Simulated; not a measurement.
# K₂ThMo₃O₁₂: what the fields show

Input

```
crystal:
  lattice:
    - [8.9118769697, -6.1316177711, 0.0]
    - [8.9118769697, 6.1316177711, 0.0]
    - [-1.4722856933, 0.0, 5.2182395419]
  atoms:
    - { symbol: K, position: [0.7894477936, 0.5451293987, 0.4228644323] }
    - { symbol: K, position: [0.4548706013, 0.2105522064, 0.0771355677] }
    - { symbol: K, position: [0.2105522064, 0.4548706013, 0.5771355677] }
    - { symbol: K, position: [0.5451293987, 0.7894477936, 0.9228644323] }
    - { symbol: Th, position: [0.1283779527, 0.8716220473, 0.75] }
    - { symbol: Th, position: [0.8716220473, 0.1283779527, 0.25] }
    - { symbol: Mo, position: [0.3573240343, 0.6426759657, 0.25] }
    - { symbol: Mo, position: [0.6426759657, 0.3573240343, 0.75] }
    - { symbol: Mo, position: [0.9541028511, 0.7319014771, 0.1017025079] }
    - { symbol: Mo, position: [0.2680985229, 0.0458971489, 0.3982974921] }
    - { symbol: Mo, position: [0.0458971489, 0.2680985229, 0.8982974921] }
    - { symbol: Mo, position: [0.7319014771, 0.9541028511, 0.6017025079] }
    - { symbol: O, position: [0.9654656726, 0.8860028246, 0.3485362612] }
    - { symbol: O, position: [0.1139971754, 0.0345343274, 0.1514637388] }
    - { symbol: O, position: [0.0345343274, 0.1139971754, 0.6514637388] }
    - { symbol: O, position: [0.8860028246, 0.9654656726, 0.8485362612] }
    - { symbol: O, position: [0.365587704, 0.4857568791, 0.064555458] }
    - { symbol: O, position: [0.5142431209, 0.634412296, 0.435444542] }
    - { symbol: O, position: [0.634412296, 0.5142431209, 0.935444542] }
    - { symbol: O, position: [0.4857568791, 0.365587704, 0.564555458] }
    - { symbol: O, position: [0.8028471805, 0.7464465379, 0.8884038624] }
    - { symbol: O, position: [0.2535534621, 0.1971528195, 0.6115961376] }
    - { symbol: O, position: [0.1971528195, 0.2535534621, 0.1115961376] }
    - { symbol: O, position: [0.7464465379, 0.8028471805, 0.3884038624] }
    - { symbol: O, position: [0.9933399782, 0.5924610371, 0.2500702515] }
    - { symbol: O, position: [0.4075389629, 0.0066600218, 0.2499297485] }
    - { symbol: O, position: [0.0066600218, 0.4075389629, 0.7499297485] }
    - { symbol: O, position: [0.5924610371, 0.9933399782, 0.7500702515] }
    - { symbol: O, position: [0.2304080401, 0.6846747529, 0.460776627] }
    - { symbol: O, position: [0.3153252471, 0.7695919599, 0.039223373] }
    - { symbol: O, position: [0.7695919599, 0.3153252471, 0.539223373] }
    - { symbol: O, position: [0.6846747529, 0.2304080401, 0.960776627] }
    - { symbol: O, position: [0.9209751072, 0.2975495329, 0.1013028427] }
    - { symbol: O, position: [0.7024504671, 0.0790248928, 0.3986971573] }
    - { symbol: O, position: [0.0790248928, 0.7024504671, 0.8986971573] }
    - { symbol: O, position: [0.2975495329, 0.9209751072, 0.6013028427] }
kpoints:
  mp_grid: { grid: [2, 2, 4] }
scf:
  occupations: { method: fermi_dirac, width: 0.02 }
hamiltonian:
  xc: pbe
  pseudopotentials: { kind: paw }
output:
  forces: true
  stress: true
  populations: true
  efg:
    quadrupole_moments_barn: { K: 0.0603, Mo: -0.022, O: -0.02558 }
    contact_densities: true
  write_density: true
  write_potential: true
  elf: true
  volumetric_format: npy
```

Run with:

```sh
dft run input.yaml --threads 1 --pin off --max-ram 3072MiB --backend cpu --events-out ev --progress --plain --runs-dir out
```

Space group C2/c; not relaxed (largest force 0.8 eV/Å); computed pressure about −2 GPa in this cell; computed without spin polarisation.

These are results of DFT, PBE, plane-wave PAW, default files, scalar-relativistic, not measurements.

In a PAW calculation such maps are meaningful between the atoms, not at the nuclei.

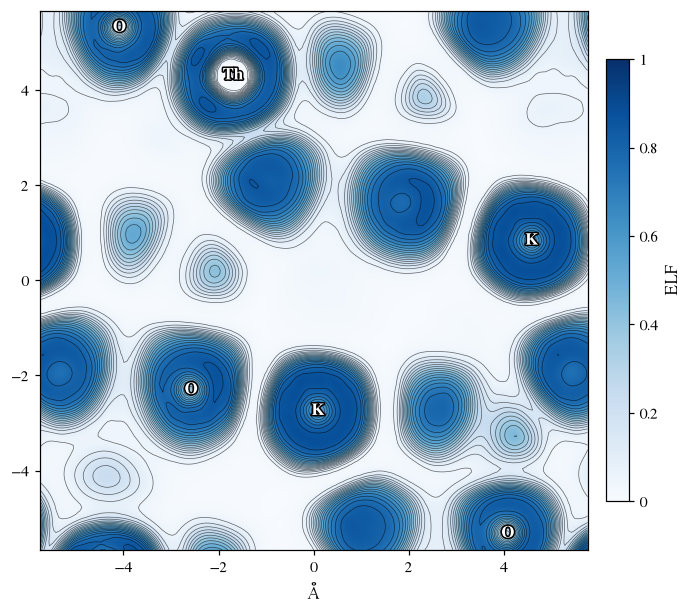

Figure 1. Electron localisation function on the (101̄) plane of the calculation cell.

### What do the fields say about this system?

- Atoms in the plane: K, Th and O.
- Atoms just off the plane (O, 0.4 Å away) can leave unmarked features too.
- K–O (2.70 Å): the ELF is about 0 at the midpoint; a largely ionic contact.
- The features right at K and Th lie inside the PAW spheres, where the map follows smoothed inner orbitals and isn't to be read closely.

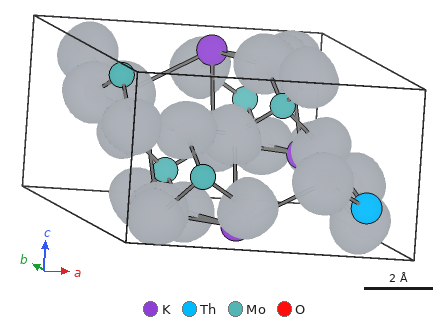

Figure 2. Isosurface of the ELF at 0.7 (grey), seen slightly off an axis. Core shells and regions of very low density are left out. Sticks mark near contacts.

### What do the ELF domains correspond to?

The ELF exceeds this value in 24 regions wrapped around O (the valence shell of each), counted in one cell of 36 atoms. Any copies at cell faces, edges or corners count once. Along the contacts the grid gives the following. Mo–O (1.74 Å): the ELF peaks at about 0.75 in the valence shell of O, 0.5 Å from its nucleus, and drops to about 0.35 between the two atoms. Th–O (2.35 Å): the ELF is about 0.35 at the midpoint (no shared electron pair shows on this line).

### Does the calculation make it a metal, or give it a gap?

It is gapped, with a Kohn–Sham gap of 3.4 eV at the computed k-points (the band edges may lie off the mesh, which would make the gap smaller).

Cost: the run behind this (36 atoms in its input) took 71 s of wall time on one thread (processor not recorded). The program was a development build.
